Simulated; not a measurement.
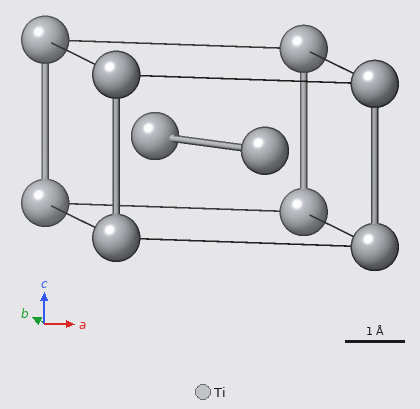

Lattice vibrations of a crystal of Ti (a generated structure), space group P6/mmm (No. 191), at the zone centre. The picture is a ball-and-stick view of the cell of the calculation, seen slightly off an axis.

Theory: DFT PBE, scalar-relativistic, plane waves, PAW. Set-up: plane-wave cutoff 420 eV; k-point mesh 12 × 12 × 16; occupations fermi dirac; smearing width 0.15 eV; no spin polarisation.

The frequencies depend somewhat on the k-mesh and the smearing.

List the optical modes.

Answer. The calculation's cell holds 3 atoms, so there are 6 optical modes, in 4 levels. The optical modes span B₁g + E₁u + E₂g + A₂u. No level is unstable.

| level | symmetry | frequency (cm⁻¹) | activity |
| --- | --- | --- | --- |
| 1 | B₁g | 119 | silent |
| 2 | E₁u | 160 | infrared-active |
| 3 | E₂g | 188 | Raman-active |
| 4 | A₂u | 212 | infrared-active |

In this calculation the crystal has no gap, so free carriers would screen its infrared response.

The displacement patterns (one member of each degenerate set):

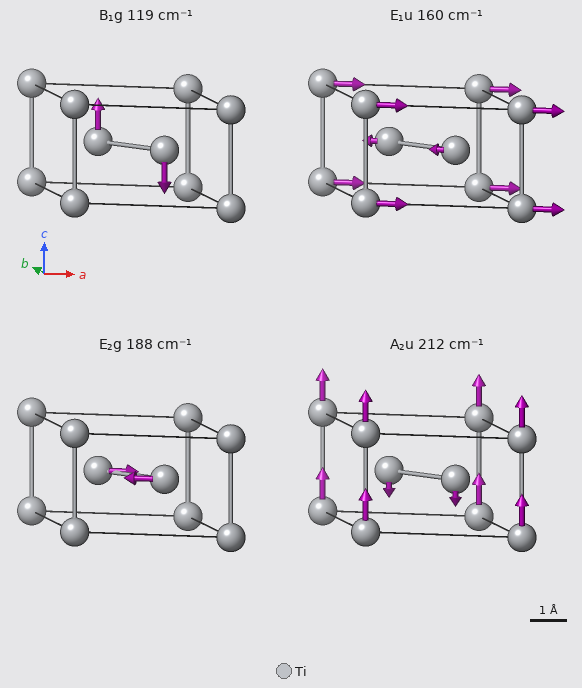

The PBE phonon run behind this took 3.7 min (wall time) on one thread of Arm Neoverse V2, with a peak memory of 1.7 GiB. The command was `dft run input.yaml --threads 1 --pin off --max-ram 2560MiB --backend cpu --events-out ev --progress --plain --runs-dir out`. The host was shared, so the time is rough. The program was a development build.
